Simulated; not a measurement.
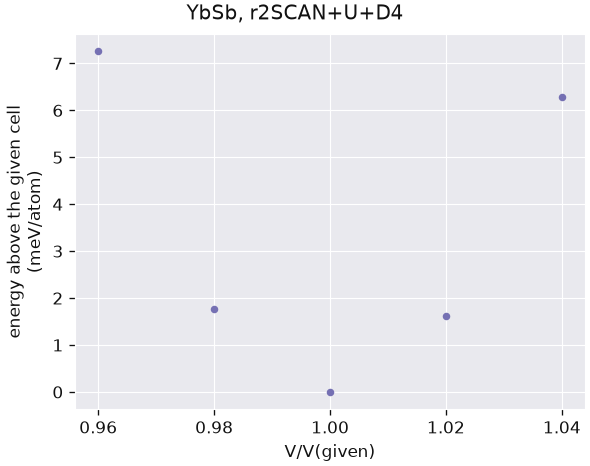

The picture above shows the energy above the given cell against V/V(given) for YbSb, space group Fm-3m (No. 225) (cell built by us, not taken from a database).

The given structure:
```cif
data_structure
_symmetry_space_group_name_H-M 'P 1'
_symmetry_Int_Tables_number 1
_cell_length_a 4.4101
_cell_length_b 4.4101
_cell_length_c 4.4101
_cell_angle_alpha 60.000
_cell_angle_beta 60.000
_cell_angle_gamma 60.000
_cell_volume 60.65
loop_
_atom_site_label
_atom_site_type_symbol
_atom_site_fract_x
_atom_site_fract_y
_atom_site_fract_z
_atom_site_occupancy
Yb1 Yb 0.50000 0.50000 0.50000 1
Sb1 Sb 0.00000 0.00000 0.00000 1
```

Method: plane-wave density functional theory, PAW datasets, Gaussian smearing 0.05 eV: equation of state, the given zero-pressure cell scaled in volume with shape and atoms relaxed (as far as symmetry leaves them free). Level: r2SCAN with D4, collinear spin. Hubbard U_eff: Yb 4 eV. The state reached is without moments.

exact exchange fraction 0; fraction rule fixed; exchange screening 0 1/Å; wave cutoff 500 eV; k mesh 8×8×8.

V(given) is 30.33 Å³/atom.

From this curve and the settings, what does the calculation give for the pressure at the same points?

The pressure falls from 1.99 GPa at V/V(given) 0.96 to −1.60 GPa at 1.04, and changes sign near 1.00.

```
V/V(given)  pressure (GPa)
      0.96            1.99
      0.98            0.95
      1.00            0.01
      1.02           -0.84
      1.04           -1.60
```

Limits of the calculation: filled bands differ between k-points; no spin-orbit coupling, which matters for these elements; not tested for a lower state; in some of the runs the starting moments died away; state of the open shells carried from another run.

Timing: 5 of the runs behind this (inputs of 2 atoms) needed 15 to 19 s of wall time each (median 16 s), on 4 threads of Arm Neoverse N1. Launch command: `dft run input.yaml --threads 4 --pin off --max-ram 6144MiB --backend cpu --events-out ev --progress --plain --runs-dir out`. The hosts were shared, and the program was a development build.
